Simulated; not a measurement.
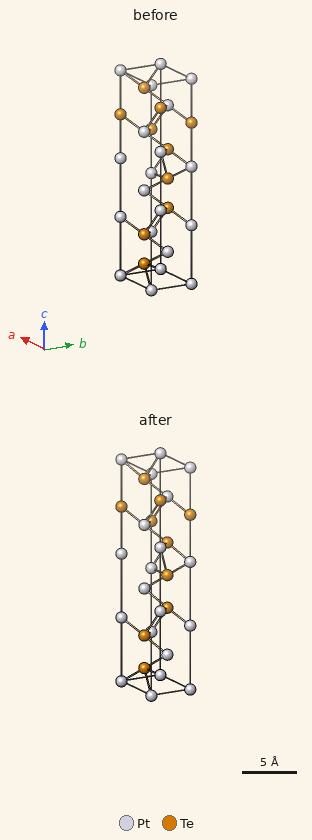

The structure of a crystal of TePt (a generated structure, set up in P-3m1) before (top) and after (bottom) a relaxation, at one scale.

Style: ball-and-stick. Shown: the cell of the calculation, from a free direction.

Case: stacking ABACACB.

Method: DFT PBE, scalar-relativistic, plane waves, PAW. (plane-wave cutoff 420 eV; k-point mesh 12 × 12 × 2; occupations gaussian; smearing width 0.1 eV; no spin polarisation; cell and atoms relaxed; force threshold 0.01 eV/Å; at most 45 steps)

Describe what moved and what it gained.

Answer. The run was cut off at its time limit before it had confirmed the relaxation, so the last structure need not be the relaxed one. The energy falls by 0.578 eV per cell of the calculation in 2 geometry steps. The largest force component goes from 0.87 to 0.14 eV/Å. The pressure goes from 2.65 to −0.66 GPa. The largest moves relative to the cell, 0.14 Å, are those of Te atoms. By element the largest moves are Te 0.14 Å, Pt 0.05 Å. The drawn cell changes as follows: a = b 3.951 → 3.831 Å (−3.0 %), c 22.582 → 24.420 Å (+8.1 %); the volume changes by +1.7 %. Near-neighbour distances that change, for instance: Te–Te 3.226 → 3.589 Å, Pt–Te 2.794 → 2.872 Å, Pt–Te 2.794 → 2.836 Å, Pt–Te 2.794 → 2.754 Å. Bond angles that change, for instance: Te–Pt–Te 70.5° → 78.1°, Te–Pt–Te 90.0° → 84.0°, Pt–Te–Pt 90.0° → 84.0°. The space group stays P-3m1 (No. 164).

Run time: the PBE cell relaxation behind this (14 atoms in its input) was stopped at its time limit after 6.6 min of wall time on one thread of Intel Xeon Platinum 8488C (Sapphire Rapids), with a peak memory of 1.4 GiB. The command was `dft run input.yaml --threads 1 --pin off --max-ram 2560MiB --backend cpu --events-out ev --progress --plain --runs-dir out`. The host was shared, so the time is rough. The program was a development build.
